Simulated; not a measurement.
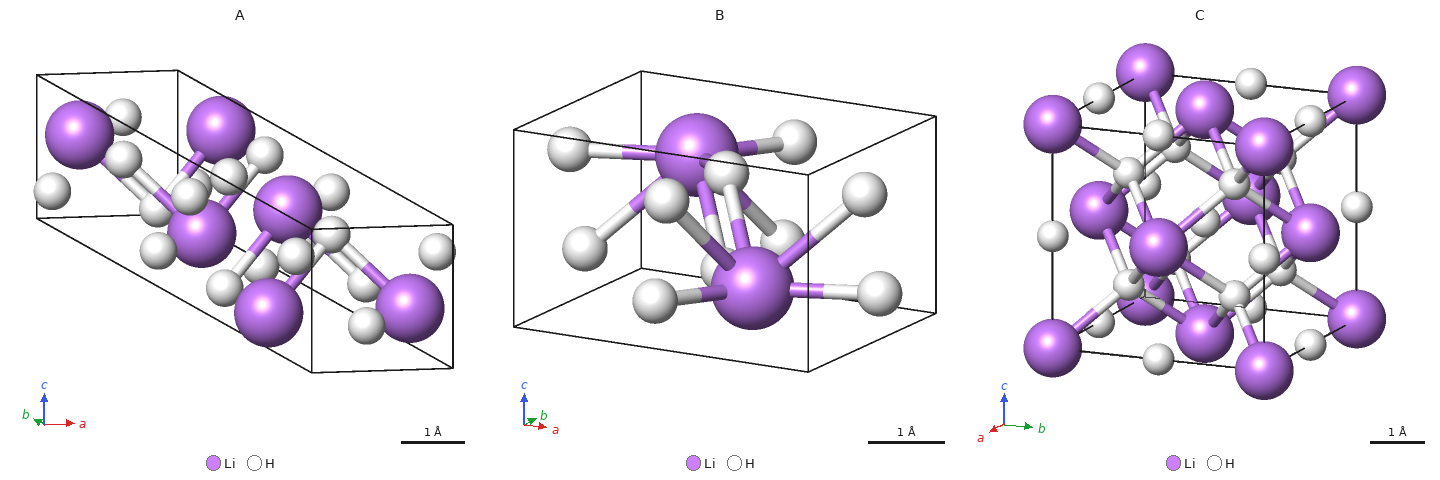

Three structures of LiH3, each relaxed to rest (conventional cells in solid outline, small ones repeated, each panel with its own scale). Method: DFT PBE, scalar-relativistic, plane waves, PAW, without spin polarisation.

Give the type and space group of each panel.

A: 16 atoms a cell on a base-centred orthorhombic lattice, Cmcm; B: 8 atoms a cell on a primitive hexagonal lattice, P6_3/mmc; C: D0₃ (BiF₃ or Fe₃Al type), Fm-3m.

Rank them by energy, lowest first.

B, then A (+289 meV/atom) and C (+297 meV/atom), energies at zero smearing.

Collect the results in a table.

| panel | structure | E − E(lowest) (meV/atom) | volume (Å³/atom) | gap (eV) |
| --- | --- | --- | --- | --- |
| B | P6_3/mmc | 0 | 9.3 | metal |
| A | Cmcm | 289 | 6.4 | metal |
| C | Fm-3m | 297 | 5.1 | metal |

Some of these may be structure types tried for this composition rather than known phases, and the most stable form need not be among them. Gaps are taken on the k-mesh, the band path or extra points of each run.

Time and hardware: 3 timed runs behind this (PBE cell relaxation; inputs of 4 to 8 atoms) took 25 s to 4.4 min of wall time each, on one thread of Intel Xeon 6975P-C (Granite Rapids). The hosts were shared, so the times are rough. The program was a development build.
